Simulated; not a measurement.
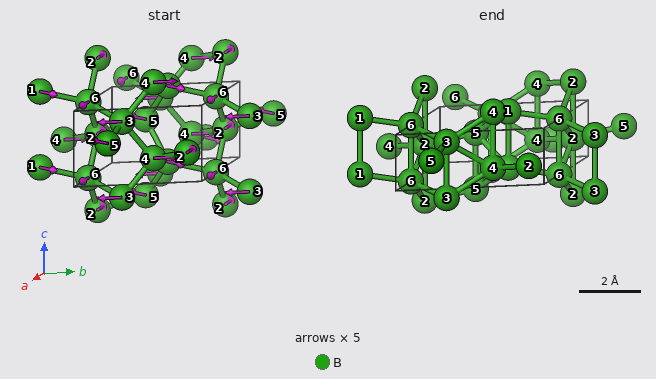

The structure of crystalline B (a generated structure, set up in P6_122) (coarse preliminary run) before (left) and after (right) a relaxation, at one scale. The purple arrows give the displacements (the part carried along by the change of the cell is left out), magnified 5 times.

Style: ball-and-stick. Shown: the cell of the calculation, slightly off an axis.

Theory: DFT PBE, scalar-relativistic, plane waves, PAW.

The input:
```yaml
crystal:
  lattice:
    - [4.34386034, 0.0, 0.0]
    - [-2.17193017, 3.76189341, 0.0]
    - [0.0, 0.0, 2.56176339]
  atoms:
    - { symbol: B, position: [0.62265098, 0.62265098, 0.16666667] }
    - { symbol: B, position: [0.37734902, 0.0, 0.5] }
    - { symbol: B, position: [0.0, 0.37734902, 0.83333333] }
    - { symbol: B, position: [0.0, 0.62265098, 0.33333333] }
    - { symbol: B, position: [0.37734902, 0.37734902, 0.66666667] }
    - { symbol: B, position: [0.62265098, 0.0, 0.0] }
basis:
  ecutwfc: 420
kpoints:
  mp_grid: { grid: [6, 6, 6] }
hamiltonian:
  xc: pbe
scf:
  occupations: { method: gaussian, width: 0.1 }
  lower_state_search: "off"
output:
  forces: true
  stress: true
  eigenvalues: true
relax:
  adjacent_minimum: "off"
  f_tol: 0.04
  max_steps: 70
  cell: { stress_tol: 0.4 }
```

Run as
```bash
dft run input.yaml --threads 1 --pin off --max-ram 2560MiB --backend cpu --events-out ev --progress --plain --runs-dir out
```

**Describe what moved and what it gained.**

Over 13 accepted moves (15 points after the start) the energy falls by 654 meV per atom. Largest force component: 1.7 eV/Å at the start, 0.012 eV/Å at the end. The pressure goes from 36.66 to 0.18 GPa. The SCF was repeated twice at an unchanged geometry on a basis and grid sized afresh for the cell, which shifted the energy by 13.4 meV per atom at most. The largest moves relative to the cell, 0.17 Å, are those of B1, B2, B3, B4, B5 and B6. B3 goes along −b. The volume changes by −0.4 %, with a = b 4.344 → 5.042 Å (+16.1 %), c 2.562 → 1.895 Å (−26.0 %). Near-neighbour distances that change, for instance: B1–B1 2.562 → 1.895 Å, B1–B4 2.692 → 2.342 Å, B1–B5 1.666 → 1.845 Å, B1–B4 (another image) 1.694 → 1.758 Å. Among the angles between lasting bonds that change: B6–B2–B6 100.5° → 61.8°, B4–B2–B6 96.6° → 109.3°. The space group stays P6_122 (No. 178). The run took 31 s on 1 thread of Arm Neoverse V2, on a shared host, peak memory 0.29 GiB.

Limits of the set-up: the k-point mesh may be coarse for a cell with partly filled bands.
